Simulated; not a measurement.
**Si(111) with SH on 75 % of the top atoms and H on the rest: bands and core levels**

Aim: core-level components, unfolded bands and work function of Si(111) with SH on 75 % of the top atoms and H on the rest.

Method: DFT, PBE, plane-wave PAW, default files, scalar-relativistic.

## (1) Starting point

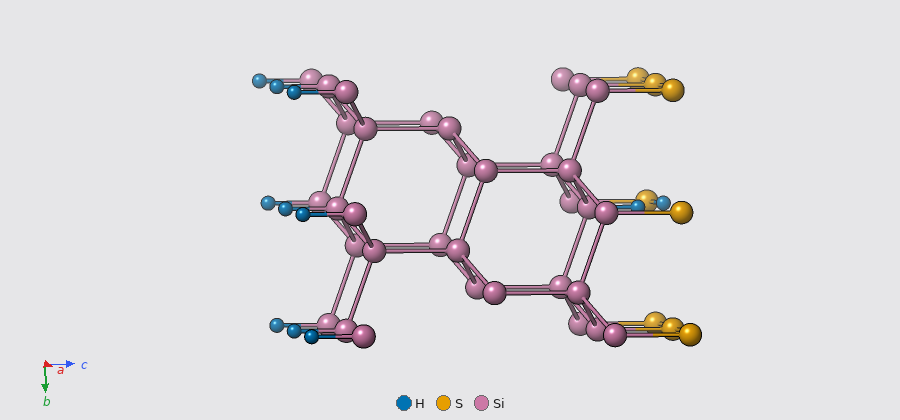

The starting structure, seen from the side, with the c axis across the page (hydrogen blue, sulfur orange, silicon pink). Some periodic images of atoms are drawn too.

The cell holds 35 atoms: 8 H, 3 S and 24 Si. Its edges and angles: a = 7.679 Å, b = 7.679 Å, c = 24.924 Å, α = 90.0°, β = 90.0°, γ = 60.0°. It derives from Si. How the cell was made: terminated face; group: SH; share of top atoms: 0.75; rest: H; oxygen in back bonds: 0; lower face: H. Regions: ad, 7 atoms (3 S and 4 H); L1, 4 atoms (4 Si); L2, 4 atoms (4 Si); L3, 4 atoms (4 Si); mid, 4 atoms (4 Si); rest, 12 atoms (8 Si and 4 H). Vacuum lies along c.

## (2) Relaxing the atoms

Levels and vacuum steps follow bond lengths, so the atoms are relaxed first. 12 atoms are held to stand for the bulk. A dipole correction cancels the field between unlike faces.

input.yaml

```yaml
crystal:
  lattice:
    - [7.6791796437, 0.0, 0.0]
    - [3.8395898218, 6.6503646517, 0.0]
    - [0.0, 0.0, 24.9237769138]
  atoms:
    - { symbol: H, position: [0.169288916, 0.0, 0.719143691] }
    - { symbol: H, position: [0.669288916, 0.0, 0.719143691] }
    - { symbol: H, position: [0.169288916, 0.5, 0.719143691] }
    - { symbol: S, position: [0.0, 0.0, 0.707106992] }
    - { symbol: S, position: [0.5, 0.0, 0.707106992] }
    - { symbol: S, position: [0.0, 0.5, 0.707106992] }
    - { symbol: H, position: [0.5, 0.5, 0.677416468] }
    - { symbol: Si, position: [0.0, 0.0, 0.622448876] }
    - { symbol: Si, position: [0.5, 0.0, 0.622448876] }
    - { symbol: Si, position: [0.0, 0.5, 0.622448876] }
    - { symbol: Si, position: [0.5, 0.5, 0.622448876] }
    - { symbol: Si, position: [0.833333333, 0.333333333, 0.591002879] }
    - { symbol: Si, position: [0.333333333, 0.333333333, 0.591002879] }
    - { symbol: Si, position: [0.833333333, 0.833333333, 0.591002879] }
    - { symbol: Si, position: [0.333333333, 0.833333333, 0.591002879] }
    - { symbol: Si, position: [0.833333333, 0.333333333, 0.496664891] }
    - { symbol: Si, position: [0.333333333, 0.333333333, 0.496664891] }
    - { symbol: Si, position: [0.833333333, 0.833333333, 0.496664891] }
    - { symbol: Si, position: [0.333333333, 0.833333333, 0.496664891] }
    - { symbol: Si, position: [0.166666667, 0.166666667, 0.465218895] }
    - { symbol: Si, position: [0.666666667, 0.166666667, 0.465218895] }
    - { symbol: Si, position: [0.166666667, 0.666666667, 0.465218895] }
    - { symbol: Si, position: [0.666666667, 0.666666667, 0.465218895] }
    - { symbol: Si, position: [0.166666667, 0.166666667, 0.370880907] }
    - { symbol: Si, position: [0.666666667, 0.166666667, 0.370880907] }
    - { symbol: Si, position: [0.166666667, 0.666666667, 0.370880907] }
    - { symbol: Si, position: [0.666666667, 0.666666667, 0.370880907] }
    - { symbol: Si, position: [0.0, 0.0, 0.339434911] }
    - { symbol: Si, position: [0.5, 0.0, 0.339434911] }
    - { symbol: Si, position: [0.0, 0.5, 0.339434911] }
    - { symbol: Si, position: [0.5, 0.5, 0.339434911] }
    - { symbol: H, position: [0.0, 0.0, 0.280856309] }
    - { symbol: H, position: [0.5, 0.0, 0.280856309] }
    - { symbol: H, position: [0.0, 0.5, 0.280856309] }
    - { symbol: H, position: [0.5, 0.5, 0.280856309] }
kpoints:
  mp_grid: { grid: [3, 3, 1] }
scf:
  occupations: { method: fermi_dirac, width: 0.02 }
  n_extra_bands: 25
hamiltonian:
  xc: pbe
  pseudopotentials: { kind: paw }
output:
  forces: true
  write_potential: true
  volumetric_format: []
efield:
  axis: 3
  dipole_correction: true
relax:
  f_tol: 0.03
  max_steps: 70
  constraints: [{ sites: [23, 24, 25, 26, 27, 28, 29, 30, 31, 32, 33, 34] }]
```

On the command line:

```bash
dft run input.yaml --threads 4 --pin off --max-ram 11264MiB --backend cpu --events-out ev --progress --plain --runs-dir out
```

Numbers of over 12 decimals in the logs are rounded to 6 here.

What it wrote:

```text
scf.n_extra_bands = 25 over 61 filled bands (N_el = 122.0): the run solves 86 bands
Engine: dft, aarch64-unknown-linux-gnu
Pseudopotentials: kind: paw
Pseudopotential: H, paw, valence charge 1, recommended cutoff 420 eV (normal), H.paw
Pseudopotential: S, paw, valence charge 6, recommended cutoff 420 eV (normal), S.paw
Pseudopotential: Si, paw, valence charge 4, recommended cutoff 420 eV (normal), Si.paw
Functional definition: PBE
  parameter kappa = 0.804
  parameter beta = 0.066725
  exchange = pbe_x(kappa = kappa, mu = beta*pi^2/3)
  correlation = pbe_c(beta = beta)
Crystal: 35 atoms, lattice volume = 1272.841 Å³
Basis set: ecut = 420 eV, 24809 PW (Γ), exchange–correlation on 108×108×360 points (8 copies of the dense FFT grid, shifted against one another)
Bands: 86, of which v1, the nominal top of the filled ones, is band 61 counted from 1 (60 counted from 0)
Symmetry: 1 space group operations
Space group: P1 (ITA 1), of the structure as read, at distance tolerance 1.1e-4 Å
k-points: 5 of 9 (time reversal used)
Non-local potential: H, projectors of the file, l = 0: 2, l = 1: 1
Non-local potential: S, projectors of the file, l = 0: 2, l = 1: 2, l = 2: 2
Non-local potential: Si, projectors of the file, l = 0: 2, l = 1: 2, l = 2: 2
PAW form: soft (Blöchl's): semilocal exchange-correlation on the pseudo side does not see the compensation charge
PAW one-centre angular grid: H, 110 points (default); XC on 64 Gauss nodes
PAW one-centre angular grid: S, 110 points (default); XC on 64 Gauss nodes
PAW one-centre angular grid: Si, 110 points (default); XC on 64 Gauss nodes
Initial density: superposition of atomic densities (neutral atoms: chi_scale 0, normalization atom), corrected by the library's trained network
Initial wavefunctions: pseudopotential atomic-orbital guess
Functional: x = pbe(κ = 0.804, μ = 0.219515), c = pbe(β = 0.066725)
SCF iter   1: F=—  HF=-18093.155183 eV  |F-HF|=—  |Δ(HF+E_count)|=         —  Δρ=2.03e-3  dr2=5.84e-1  ethr=1.77e-3  p=-0.125 e·Å  D=-1.78e-2 V/Å  ΔV_dip=0.44 eV  dr2_dipole=1.13e-2  V_vac-E_F(+/−)=4.09/3.64 eV  ⟨swp⟩=8.2  Hψ=2366  notcnv=0  defer=33
efield: sawtooth ramp at fractional position 0.9500 (placed from the atoms, in the widest stretch of the axis that holds none; the zero of the levels goes with the place), width 0.1000; the density the first Hamiltonian is built on has a dipole p = -0.125 e·Å; the dipole correction subtracts the counter field D = -1.78e-2 V/Å, which shifts the + side's vacuum level by +0.44 eV against the − side's; the planar-averaged density in the ramp window peaks in size at 1.1e-5 e/Å³
preconditioner: auto → Resta (q_TF=auto, 1.846 Å⁻¹)  ε∞=2.9  [insulator: Δε(μ)=0.943 eV  Ē_g=8.258 eV  σ=0.020 eV  W_gap=1.00  n_scr=134 (ndim 8)  ℏωp=11.5 eV  f_vac=0.480  D(μ)=0.00/eV (n_scr^D=0)  ε∞_Penn≈2.9  vacuum switching on, ρ_ref=4.9e-3 e/Å³]
SCF iter   2: F=—  HF=-18093.073559 eV  |F-HF|=—  |Δ(HF+E_count)|=   8.16e-2  Δρ=1.00e-3  dr2=5.24e-2  ethr=4.79e-4  p=-0.055 e·Å  D=-7.76e-3 V/Å  ΔV_dip=0.19 eV  dr2_dipole=6.10e-3  V_vac-E_F(+/−)=4.37/4.17 eV  ⟨swp⟩=3.6  Hψ=627  notcnv=0  defer=86
SCF iter   3: F=—  HF=-18093.068211 eV  |F-HF|=—  |Δ(HF+E_count)|=   5.35e-3  Δρ=4.68e-4  dr2=4.20e-3  ethr=4.30e-5  p=-0.091 e·Å  D=-1.29e-2 V/Å  ΔV_dip=0.32 eV  dr2_dipole=5.58e-4  V_vac-E_F(+/−)=4.37/4.04 eV  ⟨swp⟩=3.0  Hψ=556  notcnv=0  defer=86
SCF iter   4: F=—  HF=-18093.069155 eV  |F-HF|=—  |Δ(HF+E_count)|=   9.44e-4  Δρ=2.15e-4  dr2=2.07e-3  ethr=3.44e-6  p=-0.071 e·Å  D=-1.01e-2 V/Å  ΔV_dip=0.25 eV  dr2_dipole=6.27e-4  V_vac-E_F(+/−)=4.35/4.10 eV  ⟨swp⟩=2.2  Hψ=722  notcnv=0  defer=86
SCF iter   5: F=—  HF=-18093.069376 eV  |F-HF|=—  |Δ(HF+E_count)|=   2.22e-4  Δρ=5.39e-5  dr2=7.84e-5  ethr=1.70e-6  p=-0.081 e·Å  D=-1.15e-2 V/Å  ΔV_dip=0.29 eV  dr2_dipole=1.38e-5  V_vac-E_F(+/−)=4.38/4.10 eV  ⟨swp⟩=2.0  Hψ=469  notcnv=0  defer=86
SCF iter   6: F=-18093.069406 eV  HF=-18093.069399 eV  |F-HF|=7.58e-6  |Δ(HF+E_count)|=   2.22e-5  Δρ=2.42e-5  dr2=7.79e-6  ethr=1.84e-8  p=-0.079 e·Å  D=-1.12e-2 V/Å  ΔV_dip=0.28 eV  dr2_dipole=1.70e-8  V_vac-E_F(+/−)=4.38/4.10 eV  ⟨swp⟩=12.0  Hψ=4168  notcnv=0
SCF 1 converged in 6 iterations: F = -18093.069406 eV  dr2 = 7.79e-6
  greatest PAW one-centre occupation: 0.862 electrons in one spin orbital (limit 2), on the S atom at site 5 (counted from 0), in its partial waves of l = 0
relax step   1: F+E_penalty+E_count = -18093.06940619 eV  Δ(F+E_penalty+E_count) = +0.000e0 eV  max|allowed force component| = 2.870e0 eV/Å  Δτ_max = 0.0000 Å  (6 SCF iters, dr2 threshold 2.25e-5 eV, accepted)
Initial density: handed on by an earlier stage of this run
Initial wavefunctions: those handed on with the density
iter 1 solved again at ethr=1.60e-4 eV; its pass at ethr=3.10e-3 eV (dr2=1.95e-1 eV) is discarded
SCF iter   1: F=—  HF=-18093.418918 eV  |F-HF|=—  |Δ(HF+E_count)|=         —  Δρ=5.18e-3  dr2=1.96e-1  ethr=1.60e-4  p=-0.079 e·Å  D=-1.12e-2 V/Å  ΔV_dip=0.28 eV  dr2_dipole=1.84e-3  V_vac-E_F(+/−)=4.37/4.09 eV  ⟨swp⟩=2.0  Hψ=1585  notcnv=0  defer=84
efield: sawtooth ramp at fractional position 0.9500 (handed on by an earlier solve), width 0.1000; the density the first Hamiltonian is built on has a dipole p = -0.079 e·Å; the dipole correction subtracts the counter field D = -1.12e-2 V/Å, which shifts the + side's vacuum level by +0.28 eV against the − side's; the planar-averaged density in the ramp window peaks in size at 1.2e-6 e/Å³
preconditioner: auto → Resta (q_TF=auto, 1.846 Å⁻¹)  ε∞=3.0  [insulator: Δε(μ)=0.930 eV  Ē_g=8.188 eV  σ=0.020 eV  W_gap=1.00  n_scr=134 (ndim 8)  ℏωp=11.5 eV  f_vac=0.477  D(μ)=0.00/eV (n_scr^D=0)  ε∞_Penn≈3.0  vacuum switching on, ρ_ref=4.9e-3 e/Å³]
SCF iter   2: F=—  HF=-18093.396656 eV  |F-HF|=—  |Δ(HF+E_count)|=   2.23e-2  Δρ=2.64e-3  dr2=5.10e-2  ethr=1.60e-4  p=-0.109 e·Å  D=-1.55e-2 V/Å  ΔV_dip=0.39 eV  dr2_dipole=7.83e-5  V_vac-E_F(+/−)=4.45/4.06 eV  ⟨swp⟩=1.0  Hψ=346  notcnv=0  defer=84
SCF iter   3: F=—  HF=-18093.395316 eV  |F-HF|=—  |Δ(HF+E_count)|=   1.34e-3  Δρ=4.01e-4  dr2=1.47e-2  ethr=4.18e-5  p=-0.083 e·Å  D=-1.19e-2 V/Å  ΔV_dip=0.30 eV  dr2_dipole=8.27e-3  V_vac-E_F(+/−)=4.43/4.13 eV  ⟨swp⟩=3.6  Hψ=761  notcnv=0  defer=84
SCF iter   4: F=—  HF=-18093.393175 eV  |F-HF|=—  |Δ(HF+E_count)|=   2.14e-3  Δρ=1.55e-4  dr2=8.62e-4  ethr=1.21e-5  p=-0.123 e·Å  D=-1.75e-2 V/Å  ΔV_dip=0.44 eV  dr2_dipole=2.25e-4  V_vac-E_F(+/−)=4.50/4.06 eV  ⟨swp⟩=2.8  Hψ=536  notcnv=0  defer=84
[...]
SCF iter   4: F=—  HF=-18093.721829 eV  |F-HF|=—  |Δ(HF+E_count)|=   4.62e-7  Δρ=1.73e-6  dr2=4.65e-7  ethr=4.88e-10  p=-0.152 e·Å  D=-2.16e-2 V/Å  ΔV_dip=0.54 eV  dr2_dipole=2.16e-7  V_vac-E_F(+/−)=4.64/4.11 eV  ⟨swp⟩=2.0  Hψ=653  notcnv=0  defer=82
SCF iter   5: F=-18093.721829 eV  HF=-18093.721829 eV  |F-HF|=2.19e-9  |Δ(HF+E_count)|=   5.56e-8  Δρ=5.73e-7  dr2=5.01e-9  ethr=8.20e-11  p=-0.152 e·Å  D=-2.16e-2 V/Å  ΔV_dip=0.54 eV  dr2_dipole=7.43e-10  V_vac-E_F(+/−)=4.64/4.11 eV  ⟨swp⟩=8.0  Hψ=2987  notcnv=0
SCF 16 converged in 5 iterations: F = -18093.721829 eV  dr2 = 5.01e-9
relax step  16: F+E_penalty+E_count = -18093.72182923 eV  Δ(F+E_penalty+E_count) = -3.915e-6 eV  max|allowed force component| = 2.931e-2 eV/Å  Δτ_max = 0.0000 Å  (5 SCF iters, accepted)
NSCF: frozen V_eff on 5 k-points
the band table was solved once a step of the walk had ended and its energy, with any forces and stress, was formed, with the checks that follow a solve (2926 applications of the Hamiltonian). They found nothing against the state; the energy, forces and stress were not computed again (output.eigenvalues in the input reference)
WARN: The output density's exchange-correlation potential varies sharply where the density is thin. Do not read a vacuum level from v_tot or v_xc, or from such a field of the output density. On a cell that repeats whose density bears no net charge and no dipole along the vacuum's axis use v_es (v_loc + v_h of the components); under efield.dipole_correction with no amplitude use v_es + v_field, which holds any externa [...]
SCF converged after 5 iterations
Free energy (F): -18093.721829 eV
Harris-Foulkes:  -18093.721829 eV  (|F-HF|=2.19e-9)
Internal energy: -18093.721829 eV  (E = F + TS)
E sigma→0 (E₀):  -18093.721829 eV
Fermi energy:    0.422221 eV
Dipole field:    D = -0.021579 V/Å  (p = -0.151788 e·Å, saw-weighted, corrected)
Work function:   Φ+ = 4.6438 eV   Φ− = 4.1060 eV
Levels:          The Fermi level and band energies are counted from a zero that moves with the ramp; work functions are not
--- Per-component energies (eV) ---
  E_band       = -647.871579
  E_kinetic    = 1395.384160
  E_local      = -31871.105022  (includes V_loc(G=0)·N_el)
  E_nonlocal   = 721.879430
  E_hartree    = 15328.768131
  E_xc         = -1684.441605
  E_vxc        = -1472.039905  (∫ρ·V_xc dr)
  E_paw        = -14113.102319  (= ΣΔE_a)
  E_vpaw       = -80.605072  (= ΣTr[D̂ρ^β])
  E_aug_tail   = -0.009573  (compensation charges beyond the density's cutoff)
  E_efield     = 0.001638  (sawtooth field / dipole correction)
  E_vefield    = 1.084652  (∫n·V_field dr)
  E_ewald      = 12128.903330
  E_smearing   = -0.000000  (= −TS)
  E_closure    = -0.000000  (closes the sum)
  Σ components = -18093.721829   (vs F -18093.721829, Δ=0.00e0)
--- Forces (eV/Å), atoms counted from 1 ---
  atom   1  H      0.00054375     0.00302875     0.00252473
  atom   2  H      0.00244034     0.00276278     0.00505972
  atom   3  H      0.01099114    -0.00942427     0.01056500
  atom   4  S     -0.00437362    -0.00963138    -0.00992044
  atom   5  S      0.00603105    -0.00289802     0.00026917
  atom   6  S     -0.00019809     0.00171037     0.02784556
  atom   7  H      0.00374808    -0.00317932     0.00025369
  atom   8  Si    -0.00385669    -0.00324658     0.00619236
  atom   9  Si    -0.00365703    -0.00048227    -0.00676090
  atom  10  Si    -0.00477197     0.02105166    -0.02931406
  atom  11  Si    -0.00420836     0.00399617    -0.00212233
  atom  12  Si     0.00496337    -0.00673747    -0.00263160
  atom  13  Si     0.00241704    -0.00437599     0.00509746
  atom  14  Si    -0.00084284    -0.00839934    -0.00914229
  atom  15  Si    -0.00131447     0.00515664    -0.00530256
  atom  16  Si    -0.00148398     0.00724198    -0.00079665
  atom  17  Si    -0.00318209     0.00919506    -0.00594358
  atom  18  Si    -0.00931149     0.01064483     0.00158948
  atom  19  Si    -0.00943379    -0.00350030     0.00100029
  atom  20  Si     0.00134874    -0.00328669     0.00465033
  atom  21  Si     0.00204508    -0.00802249     0.00014668
  atom  22  Si     0.00332678     0.00137123     0.00359508
  atom  23  Si     0.00080667     0.00237913    -0.00085133
  atom  24  Si    -0.00042476    -0.00566937    -0.07944754
  atom  25  Si    -0.00057930    -0.01536244    -0.07700464
  atom  26  Si     0.00805324     0.00856998    -0.07431832
  atom  27  Si     0.00088482     0.00692960    -0.06580105
  atom  28  Si    -0.00166817    -0.00083298     0.84620350
  atom  29  Si     0.00291623     0.00031747     0.84689285
  atom  30  Si    -0.00193739    -0.00032676     0.85692590
  atom  31  Si    -0.00205452     0.00287318     0.85476695
  atom  32  H      0.00102950     0.00065126    -0.77664570
  atom  33  H     -0.00157470    -0.00019323    -0.77662279
  atom  34  H      0.00167129     0.00040310    -0.77535764
  atom  35  H      0.00161357    -0.00270315    -0.77563546
  max |Σ_I F_I| component: 4.26e-5 eV/Å
--- Band table (eV; the first three rows and the last of 5) ---
  k-point 0: bands = [... 57 lower, -0.5300, -0.5130, -0.1158, -0.1029, 0.9594, 0.9609, 0.9624, 1.4899, ... 21 higher]
  k-point 1: bands = [... 57 lower, -1.2749, -1.0491, -0.9252, -0.4799, 1.1086, 1.6840, 1.8037, 1.8190, ... 21 higher]
  k-point 2: bands = [... 57 lower, -1.2717, -1.0578, -0.9348, -0.4887, 1.1043, 1.6839, 1.8026, 1.8271, ... 21 higher]
  k-point 4: bands = [... 57 lower, -1.4983, -1.3139, -1.1881, -1.1552, 2.0477, 2.2650, 2.3298, 2.4361, ... 21 higher]
--- Relaxed structure (16 steps of the walk, 16 accepted, 0 SCFs on fresh bases) ---
  F+E_penalty+E_count = -18093.72182923 eV   max|allowed force component| = 2.931e-2 eV/Å
  atoms:
    - { symbol: H, position: [-0.039355, 0.195912, 0.715738] }
    - { symbol: H, position: [0.647428, 0.031057, 0.717246] }
    - { symbol: H, position: [0.192460, 0.335215, 0.715235] }
    - { symbol: S, position: [-0.016509, 0.00803289, 0.711856] }
    - { symbol: S, position: [0.495857, -0.012247, 0.711328] }
    - { symbol: S, position: [0.00645084, 0.503599, 0.711580] }
    - { symbol: H, position: [0.499394, 0.499733, 0.684428] }
    - { symbol: Si, position: [-0.00305919, 0.00228464, 0.624274] }
    - { symbol: Si, position: [0.499967, -0.000514579, 0.624010] }
    - { symbol: Si, position: [0.00223017, 0.497339, 0.624173] }
    - { symbol: Si, position: [0.499075, 0.500978, 0.624254] }
    - { symbol: Si, position: [0.831296, 0.334810, 0.592298] }
    - { symbol: Si, position: [0.334731, 0.333142, 0.592231] }
    - { symbol: Si, position: [0.833914, 0.831402, 0.592869] }
    - { symbol: Si, position: [0.331410, 0.834071, 0.592970] }
    - { symbol: Si, position: [0.833601, 0.333016, 0.497523] }
    - { symbol: Si, position: [0.333825, 0.332840, 0.497491] }
    - { symbol: Si, position: [0.834520, 0.832367, 0.497779] }
    - { symbol: Si, position: [0.333602, 0.833761, 0.497940] }
    - { symbol: Si, position: [0.166848, 0.166544, 0.465563] }
    - { symbol: Si, position: [0.667259, 0.165963, 0.465599] }
    - { symbol: Si, position: [0.167674, 0.666391, 0.465610] }
    - { symbol: Si, position: [0.666883, 0.666584, 0.465656] }
    - { symbol: Si, position: [0.166667, 0.166666667, 0.370881] }
    - { symbol: Si, position: [0.666667, 0.166666667, 0.370881] }
    - { symbol: Si, position: [0.166666667, 0.666666667, 0.370881] }
    - { symbol: Si, position: [0.666666667, 0.666666667, 0.370881] }
    - { symbol: Si, position: [0.0, 0.0, 0.339435] }
    - { symbol: Si, position: [0.5, 0.0, 0.339435] }
    - { symbol: Si, position: [0.0, 0.5, 0.339435] }
    - { symbol: Si, position: [0.5, 0.5, 0.339435] }
    - { symbol: H, position: [0.0, 0.0, 0.280856309] }
    - { symbol: H, position: [0.5, 0.0, 0.280856309] }
    - { symbol: H, position: [0.0, 0.5, 0.280856309] }
    - { symbol: H, position: [0.5, 0.5, 0.280856309] }
```

Elapsed: 7 min, on 4 threads of Arm Neoverse N1, shared host; peak memory 2.4 GiB; 27 min of CPU time.

Relaxation path:

| step | energy less that of the first step (eV) | largest force component (eV/Å) |
| --- | --- | --- |
| 1 | 0.0000 | 2.8696 |
| 2 | -0.3238 | 1.0991 |
| 3 | -0.4258 | 0.6881 |
| 4 | -0.4769 | 0.4384 |
| 5 | -0.5065 | 0.4148 |
| 6 | -0.5213 | 0.1982 |
| 7 | -0.5418 | 0.0713 |
| 8 | -0.5527 | 0.5306 |
| 9 | -0.5683 | 0.5895 |
| 10 | -0.5898 | 0.5044 |
| 11 | -0.6198 | 0.2279 |
| 12 | -0.6310 | 0.0848 |
| 13 | -0.6448 | 0.1826 |
| 14 | -0.6459 | 0.2762 |
| 15 | -0.6524 | 0.0289 |
| 16 | -0.6524 | 0.0293 |

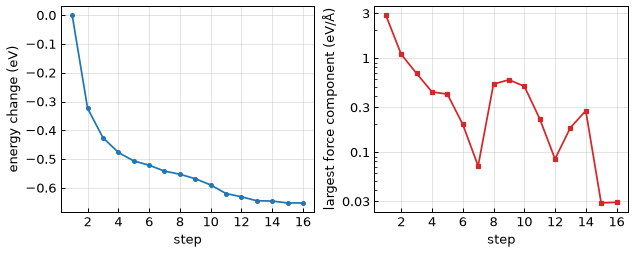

Energy and largest force along the relaxation.

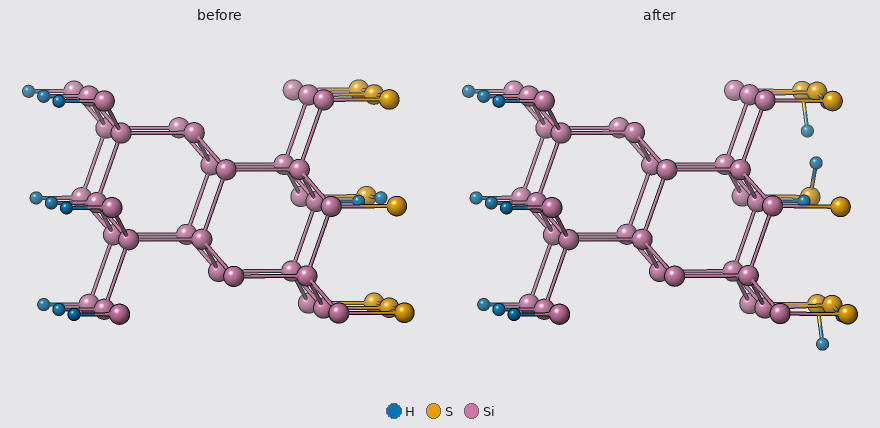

The structure before and after the relaxation, drawn at the same scale.

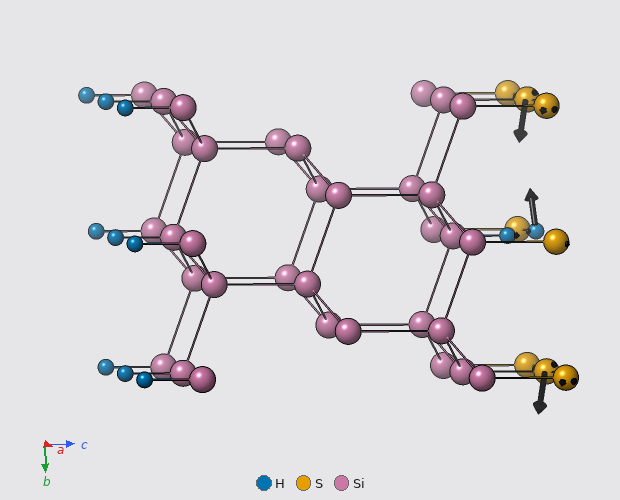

Displacements in the relaxation, scaled; the longest in the cell stands for 1.56 Å. Some periodic images of atoms are drawn too.

The atoms that moved most (Å):

```
atom      dx      dy      dz  length
  H1  -0.850   1.303  -0.085   1.558
  H3  -0.455  -1.096  -0.097   1.190
  H2  -0.049   0.207  -0.047   0.217
  H7  -0.006  -0.002   0.175   0.175
  S4  -0.096   0.053   0.118   0.161
  S5  -0.079  -0.081   0.105   0.155
  S6   0.063   0.024   0.111   0.130
Si15  -0.012   0.005   0.049   0.051
```

Numbers from this step:

| Property | Result |
| --- | --- |
| free energy | -18093.7218 eV |
| Fermi energy | 0.4222 eV |
| symmetry operations | 1 |
| gap on the k-mesh | 1.062 eV |
| ionisation potential, upper face | 5.169 eV |
| upper vacuum level less the lowest empty level (Kohn–Sham affinity) | 4.107 eV |
| ionisation potential, lower face | 4.631 eV |

The relaxation ends 19 meV an atom lower, with a largest force component of 0.029 eV/Å on the free atoms.

[end of part 1 of 3]

[Logs are printed without paths, hosts, clocks, repeated set-up lines and the standing remarks that a program may print on its own settings, such as how far it seeks lower states.]

[Hosts, paths, dates, database ids (printed as entryN), source tags and the programs' standing remarks are cut or masked in the printed files.]

[Maps of the electrostatic potential energy from the program leave out the sawtooth potential of an applied field or a dipole correction, so their vacuum need not be flat; work functions include it.]
